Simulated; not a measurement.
**Two runs on InAs**

System: InAs (F-43m, 2 atoms in the cell).
Method of run 1: DFT, LDA, PAW with the program's default frozen-core files, scalar-relativistic, no spin polarisation.

The structure was built on a prototype by a generator; it need not be a known phase. Text and figures count atoms from 1; the logs count them from 0 in places.

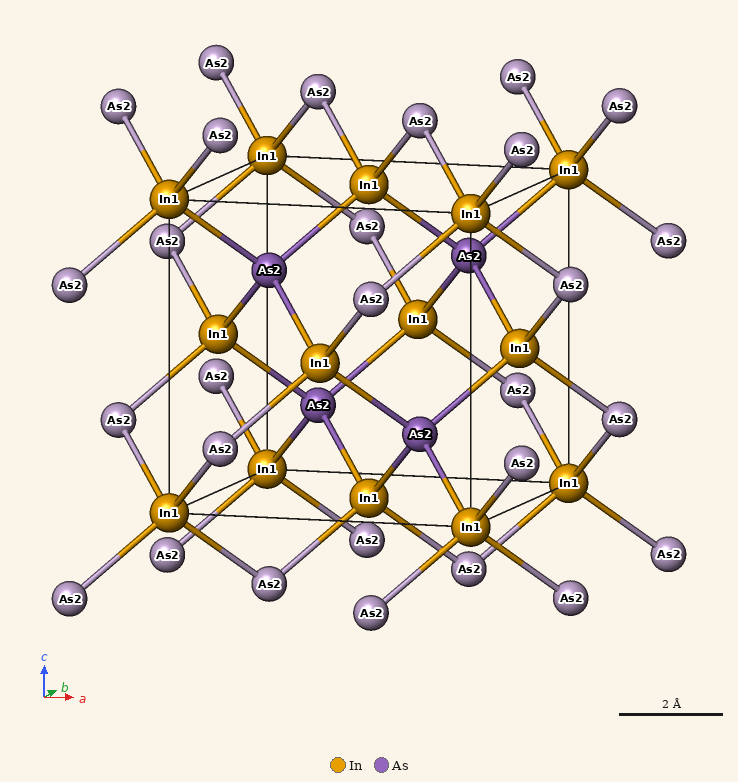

Figure 1. The structure as given in the input (ball-and-stick view of the cell 4 times as large as that of the calculation, set on its symmetry axes, seen slightly off an axis; neighbours outside the cell are drawn fainter; atoms are numbered from 1 in the order of the input). An atom can appear more than once, as a periodic image.

The input, run 1:
```yaml
crystal:
  lattice:
    - [0.0, 3.107232506, 3.107232506]
    - [3.107232506, 0.0, 3.107232506]
    - [3.107232506, 3.107232506, 0.0]
  atoms:
    - { symbol: In, position: [0.0, 0.0, 0.0] }
    - { symbol: As, position: [0.25, 0.25, 0.25] }
kpoints:
  mp_grid: { grid: [9, 9, 9] }
scf:
  occupations: { method: fermi_dirac, width: 0.02 }
hamiltonian:
  xc: lda
  pseudopotentials: { kind: paw }
output:
  forces: true
  stress: true
relax:
  f_tol: 0.005
  max_steps: 40
  cell: {}
```

Command:
```bash
dft run input.yaml --threads 2 --pin off --max-ram 4096MiB --backend cpu --events-out ev --progress --plain --runs-dir out
```

Hardware: 2 threads of Intel Xeon (Granite Rapids), 64 GiB of memory available, shared host.

Output, shortened to warnings, some set-up lines, iterations and results (run 1):
```
Basis set: ecut = 420 eV, 1211 PW (Γ)
Symmetry: 24 space group operations
k-points: 35 of 729 (time reversal used)
Initial density: superposition of atomic densities (neutral atoms: chi_scale 0, normalization atom), corrected by the library's trained network
[...]
SCF iter   1: F=—  HF=-10231.173257 eV  |F-HF|=—  |Δ(HF+E_count)|=         —  Δρ=6.78e-3  dr2=2.58e-2  ethr=1.77e-3  ⟨swp⟩=6.1  Hψ=3067  notcnv=0
SCF iter   2: F=—  HF=-10231.163962 eV  |F-HF|=—  |Δ(HF+E_count)|=   9.29e-3  Δρ=2.43e-3  dr2=1.80e-3  ethr=9.20e-5  ⟨swp⟩=2.9  Hψ=1303  notcnv=0
SCF iter   3: F=—  HF=-10231.163690 eV  |F-HF|=—  |Δ(HF+E_count)|=   2.72e-4  Δρ=7.77e-4  dr2=3.17e-4  ethr=6.43e-6  ⟨swp⟩=2.1  Hψ=1235  notcnv=0
SCF iter   4: F=—  HF=-10231.163625 eV  |F-HF|=—  |Δ(HF+E_count)|=   6.45e-5  Δρ=2.81e-4  dr2=2.53e-5  ethr=1.13e-6  ⟨swp⟩=2.6  Hψ=1122  notcnv=0
SCF iter   5: F=—  HF=-10231.163626 eV  |F-HF|=—  |Δ(HF+E_count)|=   6.58e-7  Δρ=1.56e-5  dr2=1.44e-7  ethr=9.03e-8  ⟨swp⟩=2.1  Hψ=703  notcnv=0
[... 27 lines ...]
SCF iter   4: F=—  HF=-10231.244056 eV  |F-HF|=—  |Δ(HF+E_count)|=   3.39e-9  Δρ=1.17e-6  dr2=6.63e-10  ethr=5.74e-11  ⟨swp⟩=2.0  Hψ=1024  notcnv=0
SCF iter   5: F=—  HF=-10231.244056 eV  |F-HF|=—  |Δ(HF+E_count)|=  2.02e-10  Δρ=5.20e-7  dr2=9.02e-11  ethr=2.37e-12  ⟨swp⟩=2.0  Hψ=1121  notcnv=0
SCF iter   6: F=-10231.244056 eV  HF=-10231.244056 eV  |F-HF|=0.00e0  |Δ(HF+E_count)|=  2.36e-11  Δρ=1.32e-7  dr2=3.31e-12  ethr=1.00e-12  ⟨swp⟩=6.0  Hψ=2641  notcnv=0
SCF 5 converged in 6 iterations: F = -10231.244056 eV  dr2 = 3.31e-12
relax step   5: F+E_penalty+E_count = -10231.24405565 eV  Δ(F+E_penalty+E_count) = +7.225e-4 eV  max|allowed force component| = 5.725e-17 eV/Å  Δτ_max = 0.0000 Å  P = -0.027 …
basis re-selected at this cell: Δ(F+E_penalty+E_count) = +7.225e-4 eV, ΔP = -0.004 GPa vs the last step (what re-selecting the basis moved, of the pressure what is left beyond the Pulay correction that the steps carried, after the strain that the cell walked since its last selection, with what the …
SCF converged after 6 iterations
Free energy (F): -10231.244056 eV
Harris-Foulkes:  -10231.244056 eV  (|F-HF|=0.00e0)
Internal energy: -10231.243949 eV  (E = F + TS)
E sigma→0 (E₀):  -10231.244003 eV
Entropy (-TS):   -0.000106 eV (-0.053 meV/atom)
Fermi energy:    7.681184 eV
--- Per-component energies (eV) ---
  E_band       = -319.034605
  E_kinetic    = 348.485938
  E_local      = -3272.176877  (includes V_loc(G=0)·N_el)
  E_nonlocal   = -295.001028
  E_hartree    = 1578.995803
  E_xc         = -292.591536
  E_vxc        = -180.843099  (∫ρ·V_xc dr)
  E_paw        = -5769.765896  (= ΣΔE_a)
  E_vpaw       = -77.491134  (= ΣTr[D̂ρ^β])
  E_aug_tail   = 0.000036  (compensation charges beyond the density's cutoff)
  E_ewald      = -2531.550155
  E_core_change = 2.359766  (= ΣΔE_core)
  E_smearing   = -0.000106  (= −TS)
  E_closure    = -0.000000  (closes the sum)
  Σ components = -10231.244056   (vs F -10231.244056, Δ=0.00e0)
--- Forces (eV/Å), atoms counted from 1 ---
  atom   1  In    -0.00000000    -0.00000000    -0.00000000
  atom   2  As     0.00000000    -0.00000000    -0.00000000
  max |Σ_I F_I| component: 1.08e-16 eV/Å
--- Stress (GPa, compression-positive) ---
       -0.026821       0.000000       0.000000
        0.000000      -0.026821      -0.000000
        0.000000      -0.000000      -0.026821
  P = ⅓ Tr σ = -0.0268 GPa (-0.268 kbar)
--- Relaxed structure (4 steps of the walk, 4 accepted, 1 SCFs on fresh bases) ---
  F+E_penalty+E_count = -10231.24405565 eV   max|allowed force component| = 5.725e-17 eV/Å   (the final SCF, on the basis selected at the relaxed cell)
  cell:  # Å, volume = 54.7338 Å³
    - [1.6542286832309136e-34, 3.0135285407655448, 3.0135285407655443]
    - [3.0135285407655448, 7.400937821613508e-33, 3.0135285407655443]
    - [3.0135285407655448, 3.0135285407655448, 8.560134946587917e-33]
  atoms:
    - { symbol: In, position: [-1.625740507094736e-33, 1.5198543104451978e-33, 1.703218211960252e-33] }
    - { symbol: As, position: [0.25, 0.25, 0.25] }
```

The input of run 2 differs as follows (lines with − go, lines with + come):
```diff
+  n_extra_bands: 16
+  dispersion: d3bj
```

What does this change do to the results?

The total energies belong to different models, so their difference says nothing on which is more stable or more accurate. The volume per atom goes from 27.37 to 26.43 Å³. The number of SCF iterations is the same.

Output, shortened to warnings, some set-up lines, iterations and results (run 2):
```
Warning: the engine holds no damping parameters fitted to this dispersion correction and functional, so the run takes those fitted to pbe (hamiltonian.dispersion, under Limitations)
Basis set: ecut = 420 eV, 1211 PW (Γ)
Symmetry: 24 space group operations
k-points: 35 of 729 (time reversal used)
Initial density: superposition of atomic densities (neutral atoms: chi_scale 0, normalization atom), corrected by the library's trained network
[...]
SCF iter   1: F=—  HF=-10231.763275 eV  |F-HF|=—  |Δ(HF+E_count)|=         —  Δρ=6.63e-3  dr2=2.49e-2  ethr=1.77e-3  ⟨swp⟩=6.3  Hψ=5033  notcnv=0  defer=107
SCF iter   2: F=—  HF=-10231.754019 eV  |F-HF|=—  |Δ(HF+E_count)|=   9.26e-3  Δρ=2.52e-3  dr2=1.94e-3  ethr=8.89e-5  ⟨swp⟩=2.3  Hψ=1538  notcnv=0  defer=393
SCF iter   3: F=—  HF=-10231.753715 eV  |F-HF|=—  |Δ(HF+E_count)|=   3.03e-4  Δρ=7.57e-4  dr2=3.33e-4  ethr=6.94e-6  ⟨swp⟩=2.3  Hψ=1199  notcnv=0  defer=393
SCF iter   4: F=—  HF=-10231.753635 eV  |F-HF|=—  |Δ(HF+E_count)|=   8.00e-5  Δρ=2.88e-4  dr2=2.57e-5  ethr=1.19e-6  ⟨swp⟩=2.4  Hψ=1135  notcnv=0  defer=393
SCF iter   5: F=—  HF=-10231.753635 eV  |F-HF|=—  |Δ(HF+E_count)|=   7.23e-7  Δρ=2.06e-5  dr2=2.64e-7  ethr=9.19e-8  ⟨swp⟩=2.1  Hψ=811  notcnv=0  defer=393
[... 27 lines ...]
SCF iter   4: F=—  HF=-10231.910610 eV  |F-HF|=—  |Δ(HF+E_count)|=   4.42e-9  Δρ=1.65e-6  dr2=1.34e-9  ethr=9.46e-11  ⟨swp⟩=2.9  Hψ=1541  notcnv=0
SCF iter   5: F=—  HF=-10231.910610 eV  |F-HF|=—  |Δ(HF+E_count)|=  4.15e-10  Δρ=7.37e-7  dr2=1.55e-10  ethr=4.80e-12  ⟨swp⟩=2.2  Hψ=1535  notcnv=0
SCF iter   6: F=-10231.910610 eV  HF=-10231.910610 eV  |F-HF|=0.00e0  |Δ(HF+E_count)|=  4.00e-11  Δρ=1.72e-7  dr2=5.08e-12  ethr=1.00e-12  ⟨swp⟩=5.8  Hψ=3029  notcnv=0
SCF 5 converged in 6 iterations: F = -10231.910610 eV  dr2 = 5.08e-12
relax step   5: F+E_penalty+E_count = -10231.91061032 eV  Δ(F+E_penalty+E_count) = +9.469e-4 eV  max|allowed force component| = 2.718e-17 eV/Å  Δτ_max = 0.0000 Å  P = -0.019 …
basis re-selected at this cell: Δ(F+E_penalty+E_count) = +9.469e-4 eV, ΔP = -0.007 GPa vs the last step (what re-selecting the basis moved, of the pressure what is left beyond the Pulay correction that the steps carried, after the strain that the cell walked since its last selection, with what the …
SCF converged after 6 iterations
Free energy (F): -10231.910610 eV
Harris-Foulkes:  -10231.910610 eV  (|F-HF|=0.00e0)
Internal energy: -10231.910505 eV  (E = F + TS)
E sigma→0 (E₀):  -10231.910557 eV
Entropy (-TS):   -0.000106 eV (-0.053 meV/atom)
Fermi energy:    8.160068 eV
--- Per-component energies (eV) ---
  E_band       = -307.706685
  E_kinetic    = 349.570874
  E_local      = -3225.360137  (includes V_loc(G=0)·N_el)
  E_nonlocal   = -294.941756
  E_hartree    = 1561.055734
  E_xc         = -293.118211
  E_vxc        = -181.520155  (∫ρ·V_xc dr)
  E_paw        = -5769.828880  (= ΣΔE_a)
  E_vpaw       = -77.566953  (= ΣTr[D̂ρ^β])
  E_aug_tail   = 0.000035  (compensation charges beyond the density's cutoff)
  E_ewald      = -2560.968974
  E_disp       = -0.678956  (pairwise vdW)
  E_core_change = 2.359766  (= ΣΔE_core)
  E_smearing   = -0.000106  (= −TS)
  E_closure    = 0.000000  (closes the sum)
  Σ components = -10231.910610   (vs F -10231.910610, Δ=0.00e0)
--- Forces (eV/Å), atoms counted from 1 ---
  atom   1  In     0.00000000    -0.00000000    -0.00000000
  atom   2  As    -0.00000000     0.00000000     0.00000000
  max |Σ_I F_I| component: 4.97e-17 eV/Å
--- Stress (GPa, compression-positive) ---
       -0.019139       0.000000       0.000000
        0.000000      -0.019139       0.000000
        0.000000       0.000000      -0.019139
  P = ⅓ Tr σ = -0.0191 GPa (-0.191 kbar)
--- Relaxed structure (4 steps of the walk, 4 accepted, 1 SCFs on fresh bases) ---
  F+E_penalty+E_count = -10231.91061032 eV   max|allowed force component| = 2.718e-17 eV/Å   (the final SCF, on the basis selected at the relaxed cell)
  cell:  # Å, volume = 52.8692 Å³
    - [2.687273919195963e-34, 2.9789109987298525, 2.9789109987298525]
    - [2.9789109987298525, 5.643714894878359e-33, 2.9789109987298525]
    - [2.9789109987298525, 2.9789109987298525, 5.529062573833624e-33]
  atoms:
    - { symbol: In, position: [-1.0046275730895191e-33, 1.0769400976306668e-33, 9.891320321164158e-34] }
[...]
```

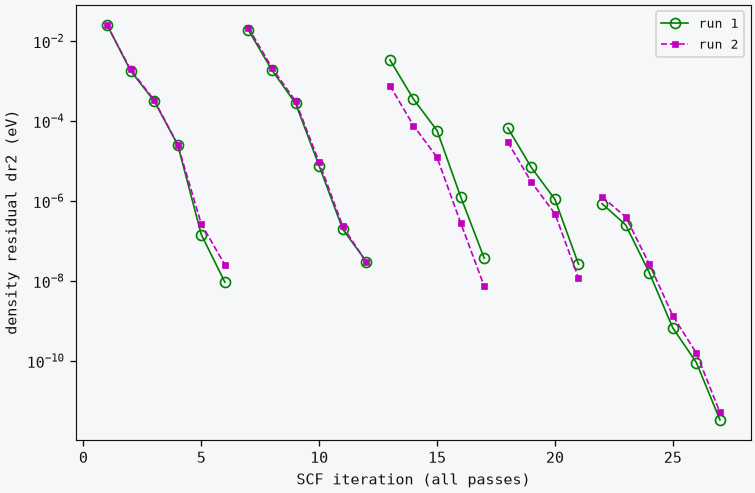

Figure 2. Convergence of the two runs: density residual dr2 against the SCF iteration. A break in a curve parts two SCF passes. Run 1 takes 27 iterations in all, and run 2 takes 27.

The two runs side by side:

| quantity | run 1 | run 2 |
| --- | --- | --- |
| outcome | converged | converged |
| free energy per atom (eV) | −5115.6220 | −5115.9553 |
| pressure (GPa) | −0.03 | −0.02 |
| volume per atom (Å³) | 27.37 | 26.43 |
| largest force (eV/Å) | 0.000 | 0.000 |
| SCF iterations | 27 | 27 |
| irreducible k-points | 35 | 35 |
| wall time (shared host) | 9.9 s | 10 s |

For run 2: Warnings: the dispersion correction has no parameters fitted for this combination and takes those fitted for PBE.
